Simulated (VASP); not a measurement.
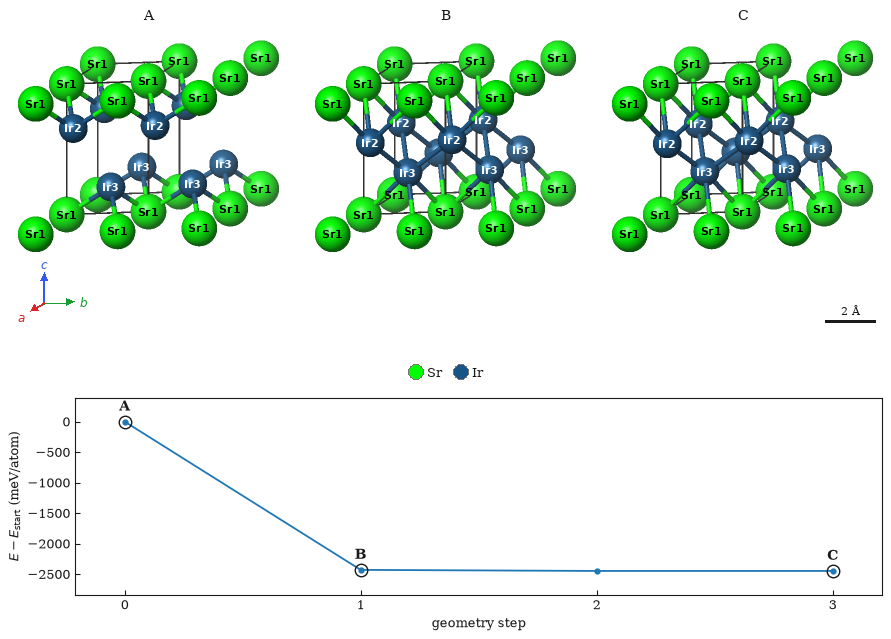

Frames of a relaxation of solid SrIr₂ (a generated structure, set up in P-3m1), marked on the history of the run. The picture is a ball-and-stick view of the cell of the calculation, repeated 2 × 2 × 1 with one cell outlined, seen slightly off an axis.

The run lets the atoms move in a fixed cell.

The calculation used Kohn-Sham DFT of a periodic cell, revPBE, VASP PAW PBE potentials, recommended (VASP 6.6.1).

Input
```python
from ase.calculators.vasp import Vasp
from ase.optimize import BFGSLineSearch
from ase.spacegroup import crystal

atoms = crystal(
    ['Sr', 'Ir'],
    basis=[[0.0, 0.0, 0.0], [0.6666666667, 0.3333333333, 0.75285101]],
    spacegroup=164,
    setting=1,
    cellpar=[3.35822715, 3.35822715, 5.49511727, 90.0, 90.0, 120.0],
    primitive_cell=True,
)
atoms.set_initial_magnetic_moments([[0.0, 0.0, 0.0], [0.0, 0.0, 0.6], [0.0, 0.0, 0.6]])
calc = Vasp(
    directory='calc',
    xc='revpbe',
    pp='PBE',
    setups='recommended',
    prec='Accurate',
    encut=520,
    ediff=1e-06,
    ismear=1,
    sigma=0.2,
    lreal=False,
    lasph=True,
    nelm=80,
    algo='Normal',
    isif=2,
    lwave=False,
    lcharg=False,
    lnoncollinear=True,
    lorbit=11,
    lmaxmix=4,
    kpts=[7, 7, 4],
    gamma=True,
)
atoms.calc = calc
opt = BFGSLineSearch(atoms, trajectory='relax.traj')
converged = opt.run(fmax=0.01, steps=40)
print('converged:', converged)

print('energy (eV):', atoms.get_potential_energy())
print('free energy (eV):', atoms.get_potential_energy(force_consistent=True))
print('forces (eV/A):')
print(atoms.get_forces())
print('stress (eV/A^3, Voigt):', atoms.get_stress())
print('Fermi level (eV):', calc.get_fermi_level())
print('cell (A, degrees):', atoms.cell.cellpar())
print('volume (A^3):', atoms.get_volume())
print('scaled positions:')
print(atoms.get_scaled_positions())
```

Launched with:
```bash
python run.py
```

### What happens along the run?

After 3 geometry steps the energy has fallen by 2447 meV per atom. Largest force component: 9.8 eV/Å at the start, 0.00031 eV/Å at the end. The largest moves, 0.64 Å, are those of Ir2 and Ir3. Ir2 goes along −c. Sr stays in place. The cell doesn't change. Near-neighbour distances that change, for instance: Ir2–Ir3 3.388 → 2.446 Å, Sr1–Ir2 2.367 → 2.787 Å. New near contacts form: Ir2–Ir3 (3.39 → 2.45 Å). Among the angles between lasting bonds that change: Ir2–Sr1–Ir2 90.4° → 74.1°, Ir2–Sr1–Ir3 89.6° → 105.9°, Sr1–Ir3–Sr1 90.4° → 74.1°. The space group stays P-3m1 (No. 164). It ran on 1 thread of Intel(R) Xeon(R) 6975P-C (Granite Rapids), with other jobs on the host. From step 0 to 1: Ir atoms move most (0.60 Å), energy −2430 meV per atom. From step 1 to 3: Ir atoms move most (0.04 Å), energy −17.4 meV per atom.

```
step  E − E(0), meV/atom  largest force component, eV/Å
   0                0.00                         9.7773
   1            -2430.04                         1.1698
   2            -2447.44                         0.0151
   3            -2447.45                         0.0003
```

Cost: the revPBE relaxation behind this (3 atoms in its input) took 17 min of wall time on one MPI rank of Intel Xeon 6975P-C (Granite Rapids). The machine was shared with other jobs.
